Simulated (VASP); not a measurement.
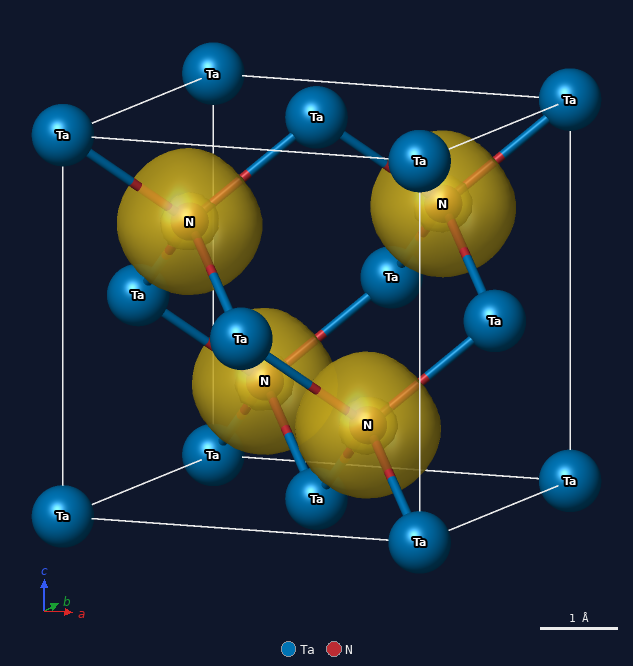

TaN. Isosurface of the ELF at 0.65 (yellow), seen slightly off an axis. Only the valence region is drawn (cores and ρ < 0.01 e/Å³ removed). Sticks mark near contacts.

Space group F-43m; a generated structure, not necessarily the stable one; built by placing these elements on a known structure type; computed pressure about −32 GPa in this cell.

Computed with Kohn-Sham DFT of a periodic cell, PBE, VASP PAW PBE potentials, recommended in VASP.

Identify the bonds, lone pairs and shells in this picture.

Answer. The surface consists of four regions wrapped around N (the valence shell of each), counted in one cell of 8 atoms. Any copies at cell faces, edges or corners count once. Along the contacts the grid gives the following. Ta–N (2.20 Å): the ELF peaks at about 0.85 in the valence shell of N, 0.7 Å from its nucleus, and is about 0.30 at the midpoint.

Cost: the PBE single point behind this (2 atoms in its input) took 16 s of wall time on one MPI rank of Intel Xeon Platinum 8488C (Sapphire Rapids). Launch command: `mpirun -np 1 vasp_std > vasp.out`. The host was shared, so the time is rough.
